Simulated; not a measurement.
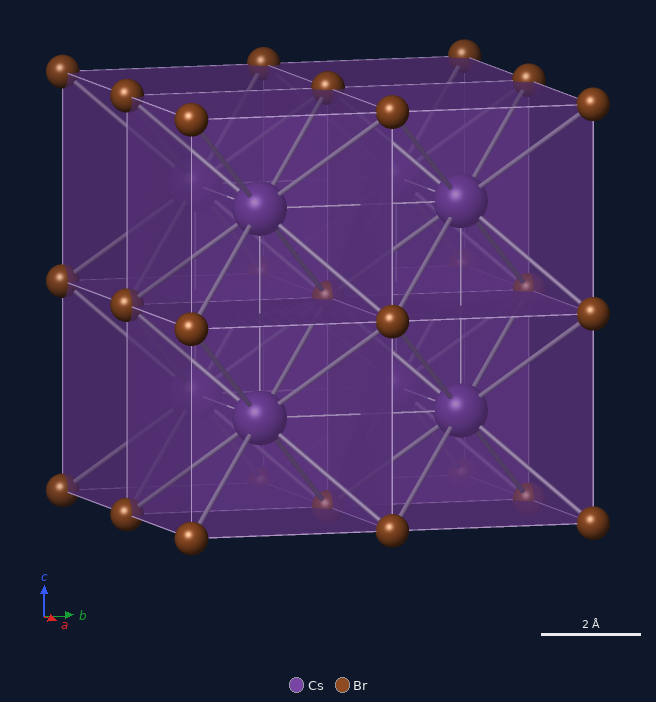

The structure (polyhedral view of the cell of the calculation, seen slightly off an axis; polyhedra are completed across the faces of the cell).

# Single-point calculation, with input and output: CsBr

The run: single-point calculation of CsBr (Pm-3m, 2 atoms in the cell). Method and program: DFT PBE, scalar-relativistic, plane waves, PAW, no spin polarisation.

**Input**
```yaml
crystal:
  lattice:
    - [4.3002395281, 0.0, 0.0]
    - [0.0, 4.3002395281, 0.0]
    - [0.0, 0.0, 4.3002395281]
  atoms:
    - { symbol: Cs, position: [0.0, 0.0, 0.0] }
    - { symbol: Br, position: [0.5, 0.5, 0.5] }
basis:
  ecutwfc: 420
  ecutrho_ratio: 4
kpoints:
  mp_grid: { grid: [8, 8, 8] }
hamiltonian:
  xc: pbe
scf:
  occupations: { method: gaussian, width: 0.05 }
output:
  forces: true
  stress: true
  eigenvalues: true
```

Launched with:
```bash
dft run input.yaml --threads 8 --pin off --max-ram 15360MiB --backend cpu --events-out ev --progress --plain --runs-dir out
```

**Output**
```
Engine: dft, aarch64-unknown-linux-gnu
Pseudopotentials: kind: paw
Pseudopotential: Cs, paw, valence charge 9, recommended cutoff 420 eV (normal), Cs.paw
Pseudopotential: Br, paw, valence charge 7, recommended cutoff 420 eV (normal), Br.paw
Functional definition: PBE
  parameter kappa = 0.804
  parameter beta = 0.06672455060314922
  exchange = pbe_x(kappa = kappa, mu = beta*pi^2/3)
  correlation = pbe_c(beta = beta)
Crystal: 2 atoms, lattice volume = 79.520 Å³
Basis set: ecut = 420 eV, 1551 PW (Γ), exchange–correlation on 60×60×60 points (8 copies of the dense FFT grid, shifted against one another)
Bands: 12, of which v1, the nominal top of the filled ones, is band 8 counted from 1 (7 counted from 0)
Symmetry: 48 space group operations
Space group: Pm-3m (ITA 221), of the structure as read, at distance tolerance 4.3e-5 Å
k-points: 35 of 512
Non-local potential: Cs, projectors of the file, l = 0: 3, l = 1: 2, l = 2: 2, l = 3: 2
Non-local potential: Br, projectors of the file, l = 0: 2, l = 1: 2, l = 2: 2
PAW form: soft (Blöchl's): semilocal exchange-correlation on the pseudo side does not see the compensation charge
PAW one-centre angular grid: Cs, 194 points (default); XC on 64 Gauss nodes
PAW one-centre angular grid: Br, 110 points (default); XC on 64 Gauss nodes
Initial density: superposition of atomic densities (neutral atoms: chi_scale 0, normalization atom), corrected by the library's trained network
Initial wavefunctions: pseudopotential atomic-orbital guess
Functional: x = pbe(κ = 0.804, μ = 0.2195149727645171), c = pbe(β = 0.06672455060314922)
SCF iter   1: F=—  HF=-8457.469174 eV  |F-HF|=—  |Δ(HF+E_count)|=         —  Δρ=3.22e-4  dr2=8.62e-5  ethr=1.77e-3  ⟨swp⟩=8.2  Hψ=2966  notcnv=0
preconditioner: auto → Resta (q_TF=auto, 2.088 Å⁻¹)  ε∞=2.8  [insulator: Δε(μ)=4.497 eV  Ē_g=11.721 eV  σ=0.050 eV  W_gap=1.00  n_scr=18 (ndim 8)  ℏωp=15.6 eV  f_vac=0.000  D(μ)=0.00/eV (n_scr^D=0)  ε∞_Penn≈2.8]
SCF iter   2: F=—  HF=-8457.469527 eV  |F-HF|=—  |Δ(HF+E_count)|=   3.53e-4  Δρ=2.10e-4  dr2=4.59e-5  ethr=5.39e-7  ⟨swp⟩=3.1  Hψ=1178  notcnv=0
SCF iter   3: F=—  HF=-8457.469664 eV  |F-HF|=—  |Δ(HF+E_count)|=   1.37e-4  Δρ=1.23e-4  dr2=1.72e-5  ethr=2.87e-7  ⟨swp⟩=2.0  Hψ=665  notcnv=0
SCF iter   4: F=—  HF=-8457.469659 eV  |F-HF|=—  |Δ(HF+E_count)|=   5.25e-6  Δρ=5.25e-5  dr2=2.65e-6  ethr=1.07e-7  ⟨swp⟩=2.1  Hψ=536  notcnv=0
SCF iter   5: F=—  HF=-8457.469659 eV  |F-HF|=—  |Δ(HF+E_count)|=   1.00e-7  Δρ=1.47e-5  dr2=3.02e-7  ethr=1.65e-8  ⟨swp⟩=2.0  Hψ=665  notcnv=0
SCF iter   6: F=-8457.469658 eV  HF=-8457.469659 eV  |F-HF|=3.02e-8  |Δ(HF+E_count)|=   7.09e-8  Δρ=5.27e-6  dr2=3.93e-8  ethr=6.25e-10  ⟨swp⟩=5.8  Hψ=1966  notcnv=0
SCF 1 converged in 6 iterations: F = -8457.469658 eV  dr2 = 3.93e-8
  greatest PAW one-centre occupation: 0.925 electrons in one spin orbital (limit 2), on the Cs atom at site 0 (counted from 0), in its partial waves of l = 0
```

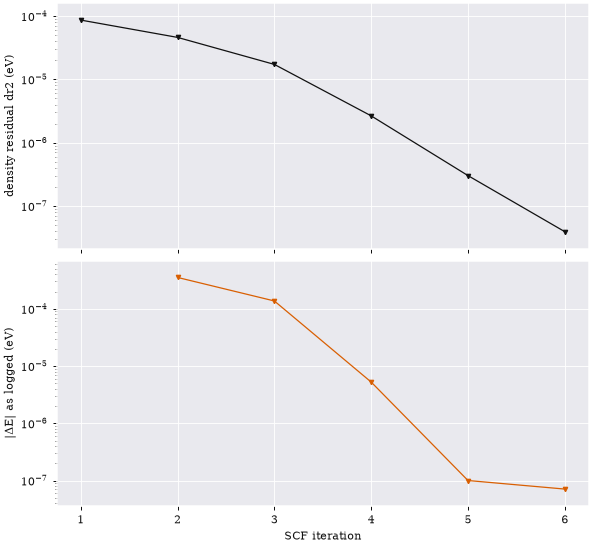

Convergence of the self-consistent field: density residual dr2 and size of the energy change against the SCF iteration. The residual falls at every step.

```
SCF converged after 6 iterations
Free energy (F): -8457.469658 eV
Harris-Foulkes:  -8457.469659 eV  (|F-HF|=3.02e-8)
Internal energy: -8457.469658 eV  (E = F + TS)
E sigma→0 (E₀):  -8457.469658 eV
Fermi energy:    5.259455 eV
--- Per-component energies (eV) ---
  E_band       = -58.296475
  E_kinetic    = 276.903563
  E_local      = -417.622896  (includes V_loc(G=0)·N_el)
  E_nonlocal   = 100.328590
  E_hartree    = 122.988435
  E_xc         = -440.039183
  E_vxc        = -231.612945  (∫ρ·V_xc dr)
  E_paw        = -7313.294441  (= ΣΔE_a)
  E_vpaw       = -32.271878  (= ΣTr[D̂ρ^β])
  E_aug_tail   = -0.000002  (compensation charges beyond the density's cutoff)
  E_ewald      = -786.733724
  E_smearing   = -0.000000  (= −TS)
  E_closure    = -0.000000  (closes the sum)
  Σ components = -8457.469658   (vs F -8457.469658, Δ=0.00e0)
--- Forces (eV/Å), atoms counted from 1 ---
  atom   1  Cs    -0.00000000    -0.00000000    -0.00000000
  atom   2  Br     0.00000000    -0.00000000     0.00000000
  max |Σ_I F_I| component: 2.89e-30 eV/Å
--- Stress (GPa, compression-positive) ---
        0.884301       0.000000       0.000000
        0.000000       0.884301       0.000000
        0.000000       0.000000       0.884301
  P = ⅓ Tr σ = 0.8843 GPa (8.843 kbar)
--- Band table (eV; the first three rows and the last of 35) ---
  k-point 0: bands = ["-16.7554", "-9.3376", "-3.3568", "-3.3568", "-3.3568", "3.0133", "3.0133", "3.0133", "7.5049", "7.9499", "7.9499", "12.1247"]
  k-point 1: bands = ["-16.7480", "-9.3393", "-3.4180", "-3.3421", "-3.3421", "2.7678", "2.9851", "2.9851", "7.8872", "8.0485", "8.2930", "12.0184"]
  k-point 2: bands = ["-16.7298", "-9.3443", "-3.5566", "-3.3061", "-3.3061", "2.2744", "2.9157", "2.9157", "8.3294", "8.7966", "9.1789", "11.8670"]
  k-point 34: bands = ["-16.6177", "-9.1624", "-3.7517", "-3.7517", "-3.7517", "1.8640", "1.8640", "1.8640", "11.3060", "11.3060", "11.3061", "12.1282"]
```

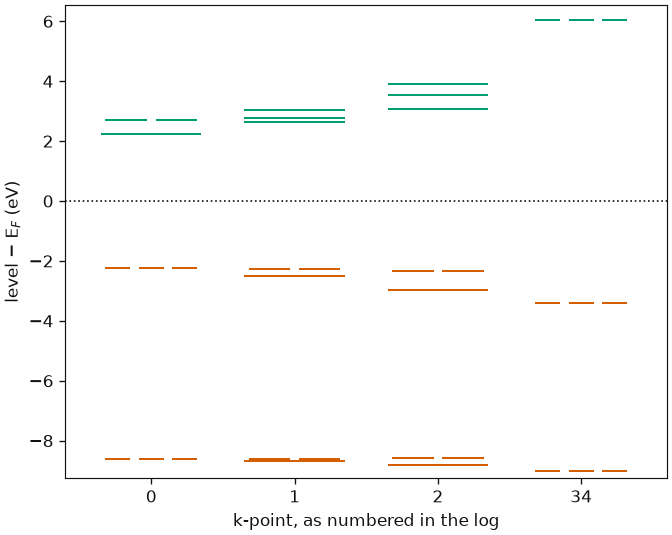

Kohn–Sham levels near the Fermi level (dotted) at the few k-points that the log prints; levels within 0.02 eV of each other stand side by side. Among these points the highest filled and lowest empty levels are 4.49 eV apart, which is the gap on the mesh.

**Summary**

| quantity | value |
| --- | --- |
| outcome | converged |
| space group (tolerance 0.01 Å) | Pm-3m (221) |
| electrons treated | 16 |
| free energy | −8457.4697 eV |
| Fermi energy | 5.259 eV |
| gap on the k-point mesh | 4.49 eV |
| pressure | 0.88 GPa |
| largest force (length of the vector) | under 0.001 eV/Å |
| hardware | 8 threads of Arm Neoverse V2, 24 GiB of memory available, shared host |
| wall time | 0.86 s (CPU time 2.5 s) |
| peak memory | 0.39 GiB |
